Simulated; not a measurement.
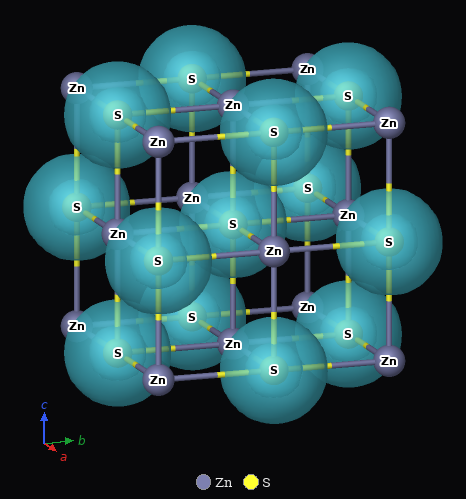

*ZnS. Isosurface of the electron localisation function at 0.75 (cyan), seen slightly off an axis. Only the valence region is drawn (cores and ρ < 0.01 e/Å³ removed). Sticks mark near contacts.*

Space group Fm-3m; started from the rocksalt prototype, which need not be the ambient phase.

All numbers below come from DFT, r2SCAN, plane waves, PAW.

```
Zn S
1.0
     5.06204    0.00000    0.00000
     0.00000    5.06204    0.00000
     0.00000    0.00000    5.06204
Zn S
4 4
Cartesian
  0.0000 0.0000 0.0000
  2.5310 2.5310 0.0000
  2.5310 0.0000 2.5310
  0.0000 2.5310 2.5310
  2.5310 0.0000 0.0000
  0.0000 2.5310 0.0000
  0.0000 0.0000 2.5310
  2.5310 2.5310 2.5310
```

Question: Describe the localisation domains.

Answer: The surface consists of four regions wrapped around S (the valence shell of each), counted in one cell of 8 atoms. Regions shared between cells count once. Along the contacts the grid gives the following. Zn–S (2.53 Å): the ELF peaks at about 0.85 in the valence shell of S, 0.8 Å from its nucleus, and is about 0.50 at the midpoint.

Cost: the r2SCAN single point behind this (2 atoms in its input) took 1.9 s of wall time on 2 threads (processor not recorded). Launch command: `dft run input.yaml --threads 2 --pin off --max-ram 2211MiB --backend cpu --events-out ev --progress --plain --runs-dir out`. The program was a development build.
